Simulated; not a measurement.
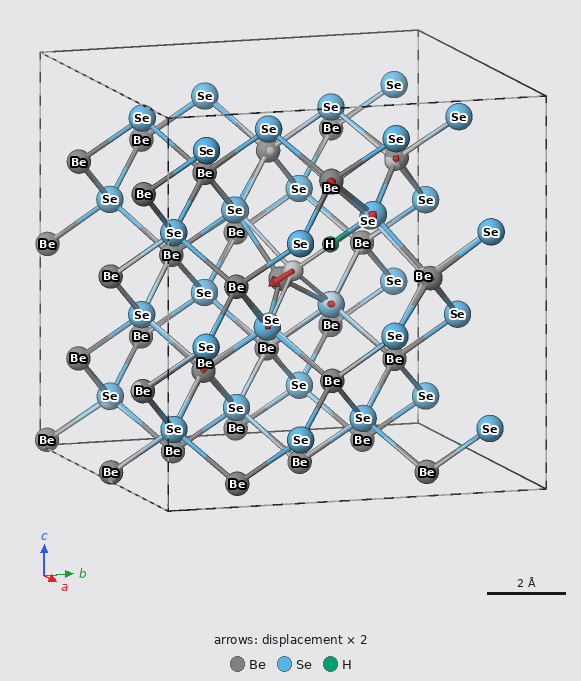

This is a relaxation of a defect cell of composition Be$_{32}$Se$_{32}$H (cell charge +1). The starting structure is drawn faded, the final one solid; red arrows show the displacements, magnified 2 times.

The picture is a ball-and-stick view of the cell of the calculation (origin shifted), seen slightly off an axis.

These are results of DFT, PBEsol, PAW, plane waves, not measurements. (plane-wave cutoff 420 eV; k-point mesh 1 × 1 × 1; mesh shifted by (0.25, 0.25, 0.25); no spin polarisation; atoms relaxed in a fixed cell; force threshold 0.03 eV/Å; at most 80 steps)

### Atoms of which element are displaced furthest, and by how much?

Beryllium: up to 0.43 Å, against 0.15 Å for selenium.

### What happened in the run?

After 5 geometry steps the energy has fallen by 1.359 eV per cell of the calculation. Largest force component: 2.9 eV/Å at the start, 0.022 eV/Å at the end. A Be atom moves most: 0.43 Å along [−1 −1 −1]. By element the largest moves are Be 0.43 Å, Se 0.15 Å, H 0.06 Å. The cell stays as it was. Among the contacts that change: Be–Se 2.695 → 3.266 Å, H–Se 1.346 → 1.501 Å, Be–Se 2.128 → 2.242 Å, Be–Se 2.274 → 2.196 Å. Bond angles that change, for instance: Be–Se–Be 104.3° → 92.0°, Be–Se–Be 102.4° → 92.0°, Se–Be–Se 114.7° → 119.9°.

Limits of the set-up: the cell is charged, on a uniform background, and energies carry no finite-size correction.

Cost: the run behind this (65 atoms in its input, 3 SCF iterations) took 74 s on 7 threads of Arm Neoverse V2. The command was `dft run in.yaml --threads 7 --pin off --max-ram 26600MiB --runs-dir r --events-out ev --progress --plain`. The host was shared with other jobs. The program was a development build.
